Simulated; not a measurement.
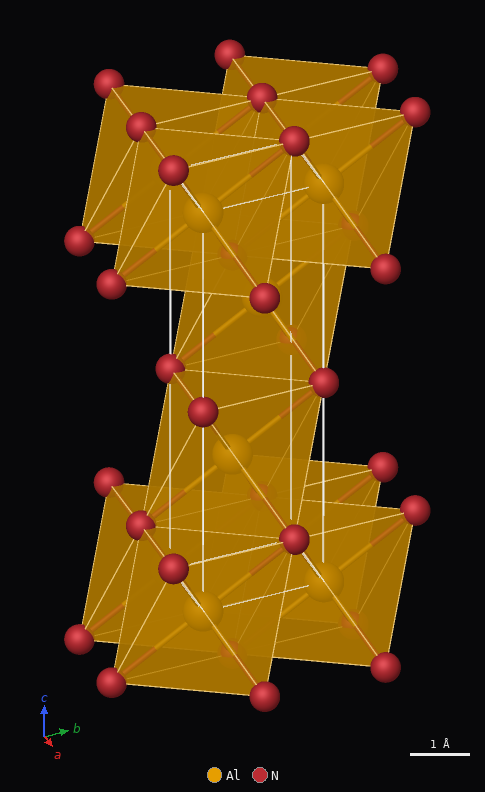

An orthographic polyhedral view of the structure, slightly off an axis. Lines trace the edges of the conventional unit cell. A few atoms beyond the faces are included.

AlN, space group R-3m (No. 166), a = 2.741 Å, b = 2.741 Å, c = 7.034 Å, α = 90.00°, β = 90.00°, γ = 120.00°. Provenance: a structure type filled with these elements by a generator (whether the compound takes this form wasn't checked). The cell was then strained or its atoms displaced on purpose. A calculation with the program used it as input.

This one geometry was computed with an electronic-structure code (DFT, plane waves, PAW) at three levels of theory: PBE, r2SCAN and HSE06. It was relaxed with r2SCAN and then strained.

Which level gives the highest pressure at this volume, and what does that say about its equilibrium volume?

Answer. Highest: PBE (30.9 GPa), which points to the largest equilibrium volume. Lowest, with the smallest volume: HSE06 (22.8 GPa). Levels within 0.5 GPa of each other can't be told apart.

How does the band gap change with the level of theory?

Answer. PBE: a gap of 4.49 eV, indirect; r2SCAN: a gap of 5.25 eV, indirect; HSE06: a gap of 5.82 eV, indirect.

Collect the results in a table.

Answer.
| level | cutoff (eV) | k-mesh of the run's cell | gap (eV) | pressure (GPa) |
| --- | --- | --- | --- | --- |
| PBE | 420 | 10×10×10 | 4.49 | 30.9 |
| r2SCAN | 500 | 10×10×10 | 5.25 | 24.5 |
| HSE06 | 420 | 8×8×8 | 5.82 | 22.8 |

Gaps are taken on the k-mesh, the band path or extra points of each run.

Wall times with 2 atoms in the input: PBE single point, 0.79 s on 2 threads; r2SCAN single point, 1.4 s on 2 threads; HSE06 single point, 24 s on one NVIDIA H100 GPU, with 2 threads. They ran on 2 threads of AMD EPYC 7R13 (Zen 3), plus one NVIDIA H100 GPU for one of the runs. This isn't a like-for-like benchmark. The hosts were shared with other jobs. The program was a development build.
